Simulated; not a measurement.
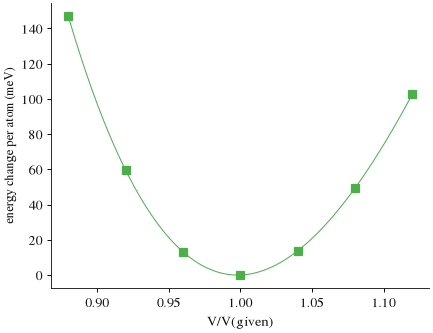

The figure shows the energy change per atom against V/V(given) for Mo, space group Fd-3m (No. 227).

The given structure:
```cif
data_structure
_symmetry_space_group_name_H-M 'P 1'
_symmetry_Int_Tables_number 1
_cell_length_a 3.9384
_cell_length_b 3.9384
_cell_length_c 3.9384
_cell_angle_alpha 60.000
_cell_angle_beta 60.000
_cell_angle_gamma 60.000
_cell_volume 43.20
loop_
_atom_site_label
_atom_site_type_symbol
_atom_site_fract_x
_atom_site_fract_y
_atom_site_fract_z
_atom_site_occupancy
Mo1 Mo 0.12500 0.12500 0.12500 1
Mo2 Mo 0.87500 0.87500 0.87500 1
```

Computed with an electronic-structure code: plane-wave DFT, scalar-relativistic PAW made under PBE with cores redone for the functional, no dispersion; the given relaxed cell is scaled uniformly, energy at zero smearing counts from the unscaled cell, pressure at the given Fermi-Dirac smearing is positive in compression. Level: LDA, no spin polarisation.

- wave cutoff: 420 eV
- smearing width: 0.1 eV
- k mesh: 11×11×11

V(given) is 21.60 Å³/atom.

This calculation gives: equilibrium volume 21.56 Å³/atom and bulk modulus 125 GPa.

Now the level changes from LDA to PBEsol, each curve being scaled from that level's own relaxed cell. How do these quantities change?

The equilibrium volume rises from 21.56 to 22.06 Å³/atom (+2.3 %) and the bulk modulus falls from 125 to 118 GPa (−5.6 %).

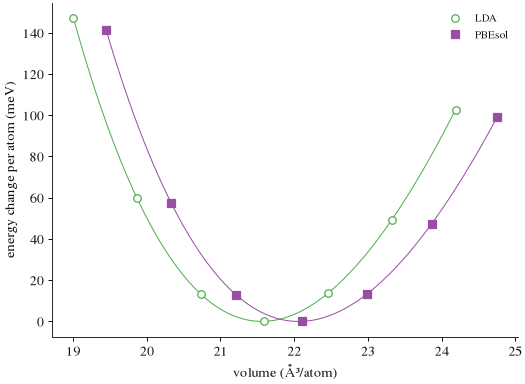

The two results together.

V0 and the bulk modulus come from third-order Birch–Murnaghan fits.

Timing: 14 timed runs behind this (inputs of 2 atoms) took 0.59 to 2 s of wall time each (median 0.99 s), on 2 threads of Intel Xeon 6975P-C (Granite Rapids) or Intel Xeon Platinum 8488C (Sapphire Rapids). Launch command of the longest: `dft run input.yaml --threads 2 --pin off --max-ram 5120MiB --backend cpu --events-out ev --progress --plain --runs-dir out`. The hosts were shared with other jobs. The program was a development build.
